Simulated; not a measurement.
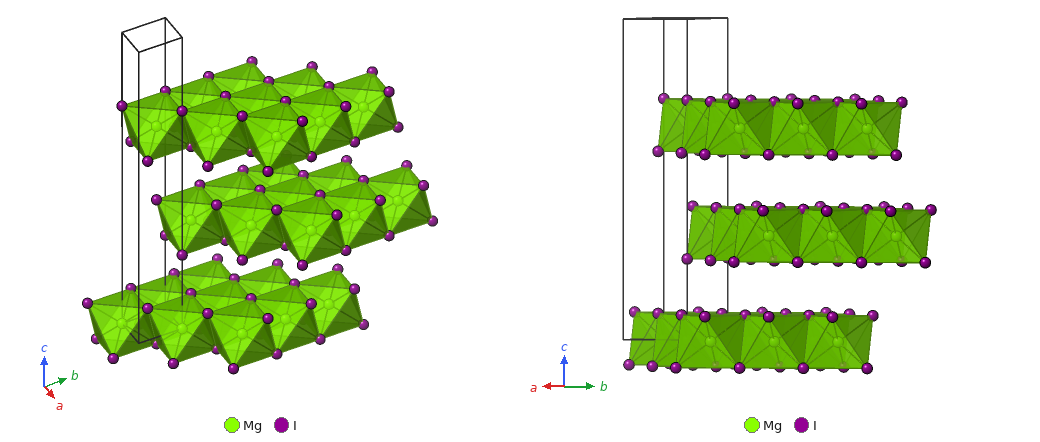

Polyhedra are drawn about Mg (bonds: I–Mg below 3.3 Å); other atoms are plain spheres. Two views of the same piece.

MgI2 (space group R-3m, No. 166): the input geometry of an electronic-structure calculation (not necessarily at equilibrium); the starting structure was generated, so it need not be a known form of this composition.

### What figure surrounds each Mg atom, and what does it share with the other drawn polyhedra?

Mg: MgI6 octahedron, sharing edges with six neighbours.

### What is the connectivity of the polyhedra: isolated, groups, chains, layers or framework?

They form layers of edge-sharing octahedra parallel to (001).

### How far apart are the centres of linked polyhedra?

Centre to centre across a shared edge: 4.16 Å.

Cost: the HSE06 single point behind this (3 atoms in its input) needed 17 s on 4 threads of Arm Neoverse V2, with a peak memory of 1.5 GiB. The host was shared with other jobs. The program was a development build.
